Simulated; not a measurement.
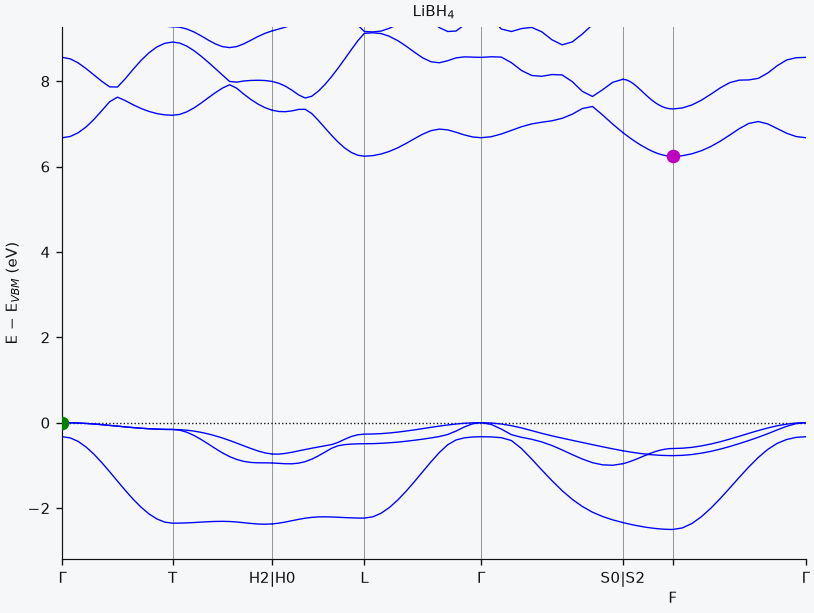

Write a caption that states what the plot shows.

Band structure of LiBH4, space group R3m (No. 160), 6 atoms in the cell. Method: DFT PBE, scalar-relativistic, plane waves, PAW, no spin polarisation, 6×6×6 k mesh, 420 eV cutoff. Energies are counted from the top of the valence band.

The material is gapped. The gap along this path is 6.24 eV and indirect, from the valence-band top at Γ to the conduction-band bottom at F; the smallest direct gap is 6.51 eV, at L. Two bands meet at the valence-band top at Γ: it is doubly degenerate (spin aside). The top valence band spans 0.7 eV and the lowest conduction band 1.7 eV. The direct gaps are 6.85 eV at F, 6.51 eV at L and 6.68 eV at Γ.

The structure is an invented one, so it need not be a known or stable phase.

Run time: the PBE single point behind this (6 atoms in its input) took 15 s of wall time on 4 threads of Arm Neoverse V2, with a peak memory of 0.34 GiB. The host was shared, and the program was a development build.
